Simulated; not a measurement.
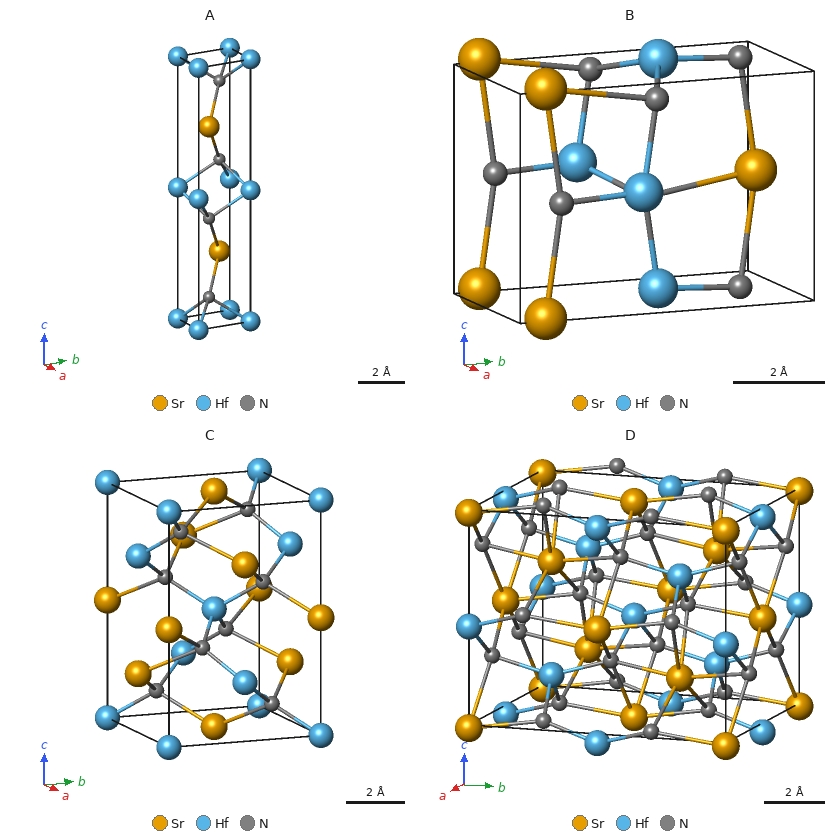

Four structures of SrHfN2, each relaxed to rest (conventional cells in solid outline, small ones repeated, each panel with its own scale). Method: DFT, PBEsol, plane waves, PAW, without spin polarisation.

**Give the type and space group of each panel.**

A: 8 atoms a cell on a primitive hexagonal lattice, P6_3/mmc; B: 8 atoms a cell on a primitive orthorhombic lattice, Pmn2_1; C: chalcopyrite, I-42d; D: 32 atoms a cell on a face-centred orthorhombic lattice, Fdd2.

**Rank them by energy, lowest first.**

A, then D (+81 meV/atom), C (+102 meV/atom) and B (+132 meV/atom), energies at zero smearing.

**Collect the results in a table.**

| panel | structure | E − E(lowest) (meV/atom) | volume (Å³/atom) | gap (eV) |
| --- | --- | --- | --- | --- |
| A | P6_3/mmc | 0 | 13.9 | 0.43 |
| D | Fdd2 | 81 | 15.7 | 2.05 |
| C | I-42d | 102 | 17.2 | 2.20 |
| B | Pmn2_1 | 132 | 17.2 | 2.18 |

Some of these may be structure types tried for this composition rather than known phases, and the most stable form need not be among them. Gaps are taken on the k-mesh or band path of each run.

Run times: 4 timed runs behind this (PBEsol relaxation; inputs of 8 to 16 atoms) took 35 s to 10 min of wall time each, on 2 threads of AMD EPYC 7R13 (Zen 3), plus one NVIDIA H100 GPU for 2 of the runs. The hosts were shared, so the times are rough. The program was a development build.
